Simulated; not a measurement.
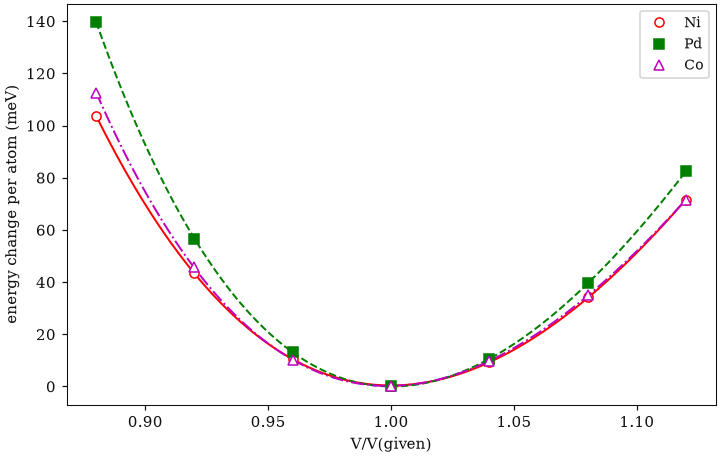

The figure shows the energy change per atom against V/V(given), with one curve for each element, for Co, Ni and Pd (all in space group Pm-3m (No. 221)).

Calculation: plane-wave DFT, scalar-relativistic PAW made under PBE with cores redone for the functional, no dispersion; the given relaxed cell is scaled uniformly, energy at zero smearing counts from the unscaled cell, pressure at the given Fermi-Dirac smearing is positive in compression. Level: r2SCAN, spin-polarised.

wave cutoff 500 eV; smearing width 0.05 eV.

Settings that differ: Ni: k mesh 15×15×15; Pd: k mesh 14×14×14; Co: k mesh 15×15×15; V(given) differs: Ni 12.25 Å³/atom, Pd 17.34 Å³/atom, Co 12.60 Å³/atom.

Keep in mind: search for a lower magnetic state is off.

The computed values:

Ni:
```json
{"V/V(given)": "0.88", "energy change per atom (meV)": "104"}
{"V/V(given)": "0.92", "energy change per atom (meV)": "43"}
{"V/V(given)": "0.96", "energy change per atom (meV)": "10"}
{"V/V(given)": "1.00", "energy change per atom (meV)": "0"}
{"V/V(given)": "1.04", "energy change per atom (meV)": "9"}
{"V/V(given)": "1.08", "energy change per atom (meV)": "34"}
{"V/V(given)": "1.12", "energy change per atom (meV)": "72"}
```

Pd:
```json
{"V/V(given)": "0.88", "energy change per atom (meV)": "140"}
{"V/V(given)": "0.92", "energy change per atom (meV)": "57"}
{"V/V(given)": "0.96", "energy change per atom (meV)": "13"}
{"V/V(given)": "1.00", "energy change per atom (meV)": "0"}
{"V/V(given)": "1.04", "energy change per atom (meV)": "11"}
{"V/V(given)": "1.08", "energy change per atom (meV)": "40"}
{"V/V(given)": "1.12", "energy change per atom (meV)": "83"}
```

Co:
```json
{"V/V(given)": "0.88", "energy change per atom (meV)": "113"}
{"V/V(given)": "0.92", "energy change per atom (meV)": "46"}
{"V/V(given)": "0.96", "energy change per atom (meV)": "10"}
{"V/V(given)": "1.00", "energy change per atom (meV)": "0"}
{"V/V(given)": "1.04", "energy change per atom (meV)": "10"}
{"V/V(given)": "1.08", "energy change per atom (meV)": "35"}
{"V/V(given)": "1.12", "energy change per atom (meV)": "72"}
```

Run times: 21 timed runs behind this (r2SCAN equation of state) took 14 to 36 s of wall time each (median 21 s), on one thread of Intel Xeon Platinum 8259CL (Skylake/Cascade Lake). Launch command: `dft run input.yaml --threads 1 --pin off --max-ram 3584MiB --backend cpu --events-out ev --progress --plain --runs-dir out`. The hosts were shared, so the times are rough. The program was a development build.
